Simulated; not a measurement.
The input:

```
crystal:
  lattice:
    - [0.0, 2.110731, 2.110731]
    - [2.110731, 0.0, 2.110731]
    - [2.110731, 2.110731, 0.0]
  atoms:
    - { symbol: Zr, position: [0.0, 0.0, 0.0] }
  symmetry: { tolerance: 0.0003 }
kpoints:
  mp_grid: { grid: [14, 14, 14], shift: [0, 0, 0] }
  band_path:
    path:
      - [0.0, 0.0, 0.0]
      - [0.5, 0.0, 0.5]
      - [0.625, 0.25, 0.625]
      - [0.375, 0.375, 0.75]
      - [0.0, 0.0, 0.0]
      - [0.5, 0.5, 0.5]
      - [0.5, 0.25, 0.75]
      - [0.5, 0.0, 0.5]
    npoints: 8
magnetization:
  spin_polarized: false
scf:
  occupations: { method: gaussian, width: 0.0108 }
  lower_state_search: "off"
  max_iter: 200
hamiltonian:
  pseudopotentials: { kind: paw }
  xc: pbe
basis:
  ecutwfc: 420
  fft_grid_basis: typed
output:
  forces: true
  stress: true
  eigenvalues: true
  bader: true
  populations: true
  elf: true
  write_potential: true
  volumetric_format: npy
  dos:
    e_range: [-12, 8]
    de: 0.05
    projected: { site_lists: { Zr: [Zr] } }
checkpoint:
  read: saved_state
```

What will the band structure and density of states look like? The path is Γ–X–U–K–Γ–L–W–X.

A metal: 2 bands cross the Fermi level along this path. At Γ the nearest levels lie 5.81 eV below and 0.94 eV above the Fermi level. The density of states at the Fermi level is about 1.1 per eV and cell (mean within 0.25 eV). By projected weight, the states within 0.3 eV of the Fermi level are Zr 4d (90 %).

The structure was built from a prototype or by substitution, so it need not be a known phase. The cell is at 26 GPa in this functional.

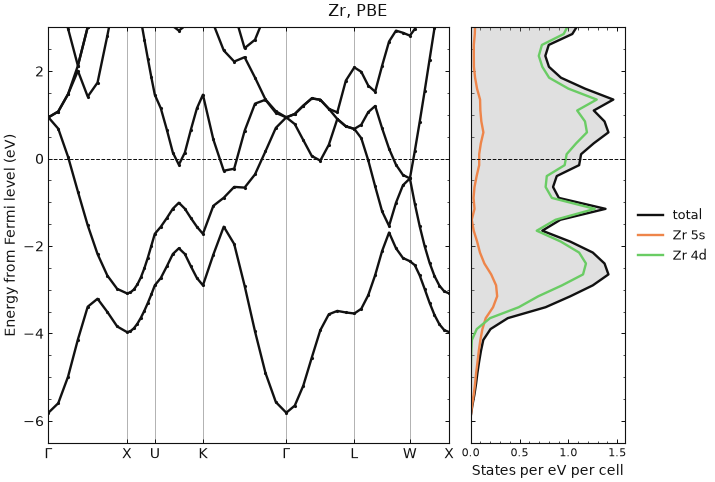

Band structure and density of states. Energies are counted from the Fermi level. The path runs straight from each named point to the next. The partial curves are projected on Löwdin-orthogonalised atomic shells.

The run behind this took 3.4 s of wall time on one thread (processor not recorded). The program was a development build.
